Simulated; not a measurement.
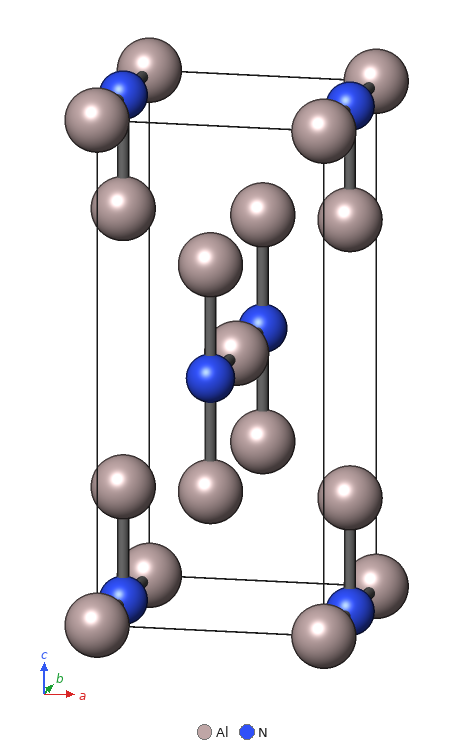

Figure: ball-and-stick view slightly off an axis. One conventional unit cell is framed, with atoms on its boundary repeated. Cell: a = 3.80 Å, b = 3.87 Å, c = 8.45 Å, α = 90.00°, β = 90.00°, γ = 90.00°.

Provenance: a random cell made by a generator, so it need not be a real form of the compound. Earlier steps of the study, as a rule a relaxation of our own, may have changed the cell and positions, so they can lie some per cent off the listed ones. An electronic-structure calculation with the program was run on it.

Question: Characterise what is shown.

Answer: Its composition is Al3N. Its lattice is body-centred orthorhombic, its space group Immm (No. 71). The cell comprises 2 formula units: 6 Al, 2 N. N bonds to four Al in a square planar arrangement at about 1.9 Å. Al takes two kinds of site: 4j with one N at about 1.9 Å; 2a with two N in a linear arrangement at about 1.9 Å. The bonds build Al3N chains along [010].

All computed values are from the program, DFT PBE, scalar-relativistic, plane waves, PAW. Settings: cutoff 420 eV, k-points about 0.14 Å⁻¹ apart, Gaussian smearing of 0.1 eV, no spin polarisation.

Question: Classify it as metallic or gapped, with the value.

Answer: No gap: in this calculation bands cross the Fermi level.

Question: What does a Bader analysis give?

Answer: Al +0.46 to +1.62 e; N -2.54 e.

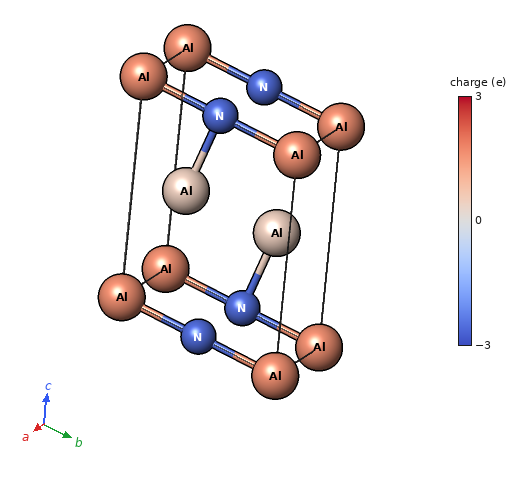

The atoms coloured by those charges. The run's cell of 4 atoms is drawn in a reduced setting, so axes and origin can differ from the first picture.

Question: Is the structure relaxed at this level of theory?

Answer: Yes. All forces vanish to within 0.01 eV/Å. The pressure is 0.0 GPa, close to zero.

The PBE single point behind this (4 atoms in its input) needed 1.7 min of wall time on one thread of Intel Xeon 6985P-C (Granite Rapids), with a peak memory of 1 GiB. Launch command: `dft run input.yaml --threads 1 --pin off --max-ram 2560MiB --backend cpu --events-out ev --progress --plain --runs-dir out`. The host was shared, and the program was a development build.
